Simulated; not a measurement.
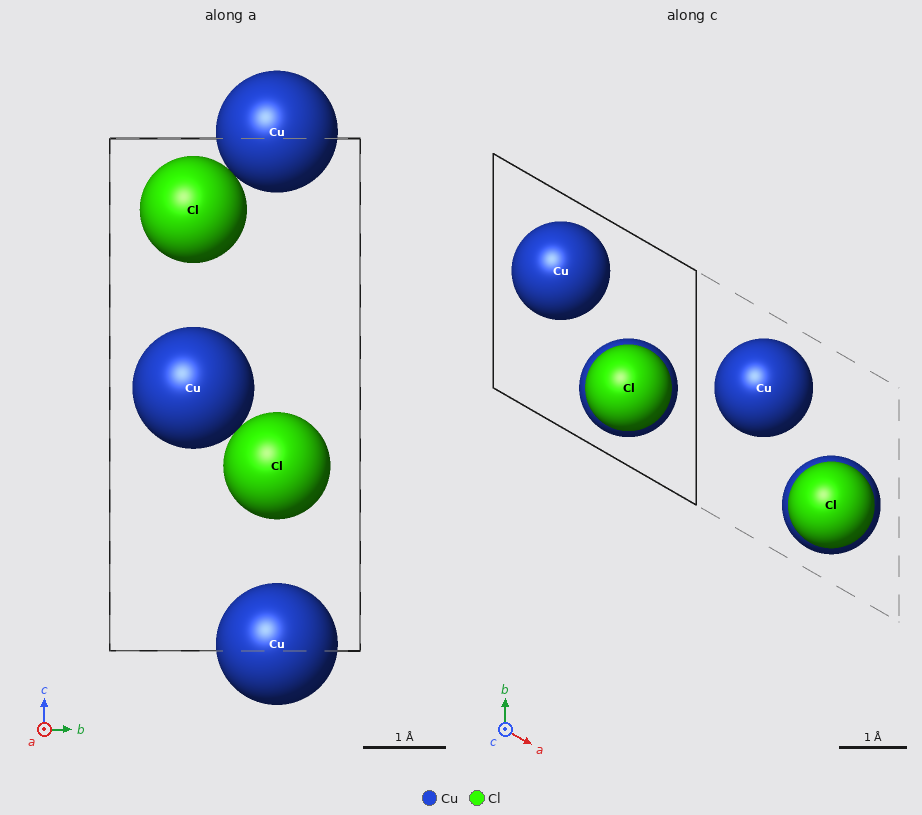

An orthographic spheres-only view of the structure, along the a axis and along the c axis. Shown are 2×1×1 repeats of the conventional unit cell, one of them outlined in solid lines.

CuCl, space group P6_3mc (No. 186), a = 3.54 Å, b = 3.54 Å, c = 6.27 Å, α = 90.00°, β = 90.00°, γ = 120.00°.

The calculation used DFT, PBE, plane waves, PAW, with a 420 eV plane-wave basis, a 12×12×4 sampling of the Brillouin zone, Fermi-Dirac smearing of 0.02 eV, no spin polarisation.

Does it come out as a metal, or with a gap?

Answer. A semiconductor at this level, with a gap of 0.96 eV, direct.

Which way would the volume go on relaxing?

Answer. The computed pressure is 11.0 GPa (compressed: it would expand).

The initial geometry was a structure type filled with these elements by a generator (whether the compound takes this form wasn't checked). The cell was then strained or its atoms displaced on purpose. It was run through an electronic-structure code as a DFT input.

At this level of theory the cell isn't at rest (compressed, at 11 GPa), so its distances can differ from those at equilibrium, the more so the softer the solid.

Timing: the PBE single point behind this (4 atoms in its input) took 3.1 s of wall time on 4 threads of Arm Neoverse V2. Launch command: `dft run input.yaml --threads 4 --pin off --max-ram 3686MiB --backend cpu --events-out ev --progress --plain --runs-dir out`. The host was shared, so the time is rough. The program was a development build.
